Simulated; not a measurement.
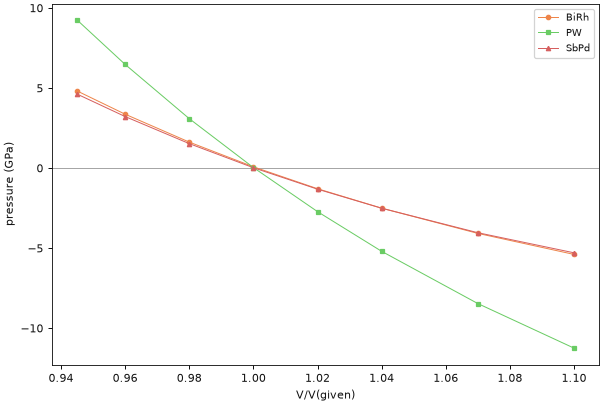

Plotted: pressure against V/V(given), with one curve for each compound, for BiRh, PW and SbPd (all in space group F-43m (No. 216)).

Calculation: plane-wave density functional theory, PAW datasets, Gaussian smearing 0.05 eV: equation of state, the given cell scaled in volume with shape and atoms relaxed at each volume (as far as symmetry leaves them free); third-order Birch-Murnaghan fit. Level: PBE, no spin polarisation.

PAW set soft_2; wave cutoff 420 eV.

Settings that differ: BiRh: k mesh 10×10×10; PW: k mesh 12×12×12; SbPd: k mesh 12×12×12; V(given) differs: BiRh 28.44 Å³/atom, PW 19.93 Å³/atom, SbPd 27.23 Å³/atom.

### For BiRh: what does the pressure do across the range?

It falls from 4.8 GPa at V/V(given) 0.945 to −5.4 GPa at 1.100, and changes sign near 1.001.

### For PW: what does the pressure do across the range?

It falls from 9.2 GPa at V/V(given) 0.945 to −11.3 GPa at 1.100, and changes sign near 1.000.

### For SbPd: read off the course of the pressure.

It falls from 4.618 GPa at V/V(given) 0.945 to −5.297 GPa at 1.100, and changes sign near 1.000.

Run times: 24 of the runs behind this (PBE single point; inputs of 2 atoms) took 1.6 to 27 s of wall time each (median 2.5 s), on 2 threads of Arm Neoverse V1 or Arm Neoverse V2. The hosts were shared, so the times are rough. The program was a development build.
